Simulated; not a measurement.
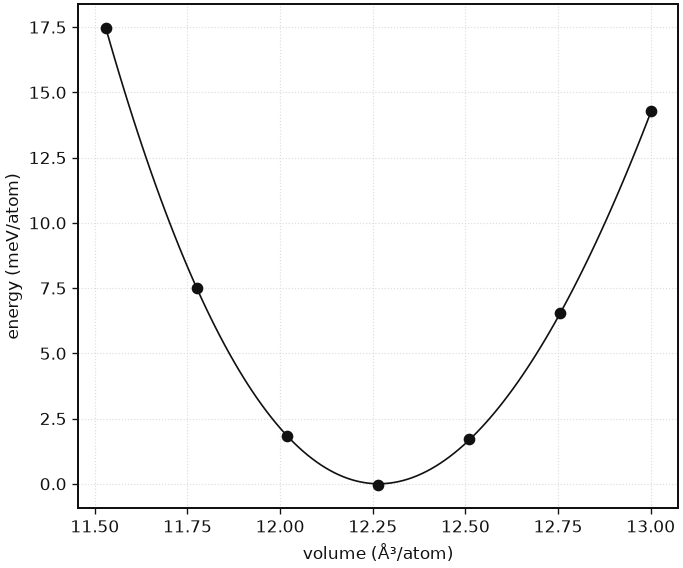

Plotted: energy against volume for MgO, space group F-43m (No. 216) (cell built by us, not taken from a database).

Structure:
```
CELL_PARAMETERS angstrom
0.00000 2.30616 2.30616
2.30616 0.00000 2.30616
2.30616 2.30616 0.00000
ATOMIC_POSITIONS crystal
Mg 0.50000 0.50000 0.50000
O 0.75000 0.75000 0.75000
```

Computed with an electronic-structure code: plane-wave DFT, no spin polarisation; energies at scaled volumes of the given cell, shape and fractions fixed, counted from the fit's minimum, third-order Birch-Murnaghan fit. Level: PBE.

- k mesh: 10×10×10
- occupations: Fermi–Dirac
- smearing width: 0.05 eV
- potentials: built-in PAW
- wave cutoff: 420 eV
- density cutoff: 1680 eV

From this curve and the settings, what does the calculation give for the pressure at the same points?

The pressure falls from 8.02 GPa at volume 11.53 Å³/atom to −5.91 GPa at 13.00 Å³/atom, and changes sign near 12.27 Å³/atom.

| volume (Å³/atom) | pressure (GPa) |
| --- | --- |
| 11.53 | 8.02 |
| 11.77 | 5.07 |
| 12.02 | 2.41 |
| 12.27 | 0.01 |
| 12.51 | −2.17 |
| 12.76 | −4.13 |
| 13.00 | −5.91 |

A run of the PBE equation of state behind this (2 atoms in its input) took 7.4 s of wall time on one thread of Intel Xeon at 2.3 GHz. The host was shared with other jobs. The program was a development build.
